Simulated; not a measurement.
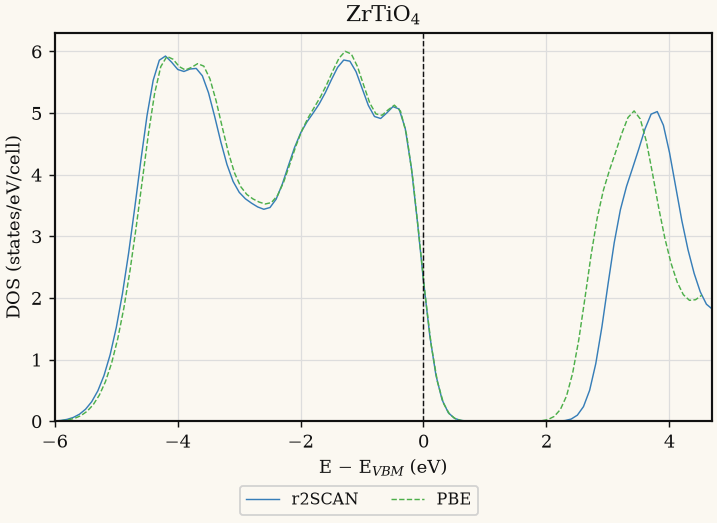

Total densities of states of ZrTiO$_{4}$, space group P-4m2, 6 atoms in the cell, relaxed with r2SCAN (a = 3.490 Å, c = 5.208 Å (tetragonal axes)), by two methods on the same cell. The DOS curves are built from the levels of the k mesh with Gaussians 0.55 eV wide, which also blur the band edges; ripples of that width can come from the mesh. Each is counted from its own valence-band top.

Question: What changes from one method to the other?

Answer: r2SCAN gives a gap of 2.81 eV and PBE gives a gap of 2.43 eV.

Settings. r2SCAN: built-in PAW set, no spin polarisation, no spin-orbit coupling, 8×8×6 k mesh, 500 eV cutoff, fixed occupations. PBE: built-in PAW set, no spin polarisation, no spin-orbit coupling, 8×8×6 k mesh, 420 eV cutoff, Fermi-Dirac smearing of 0.02 eV.

Gaps are the smallest over all k points computed. The cell is at 0 GPa in r2SCAN and 5 GPa in PBE. LDA, GGA and most meta-GGA functionals understate gaps. The cell was built by a generator and needn't be a form met in nature. r2SCAN: the PAW data sets were made with another functional.

Wall times with 6 atoms in the input: PBE band structure, 4.9 s; r2SCAN single point, 8.6 s. They ran on 4 threads of Arm Neoverse V1. The times give a sense of scale, and aren't a controlled comparison. The hosts were shared, and the program was a development build.
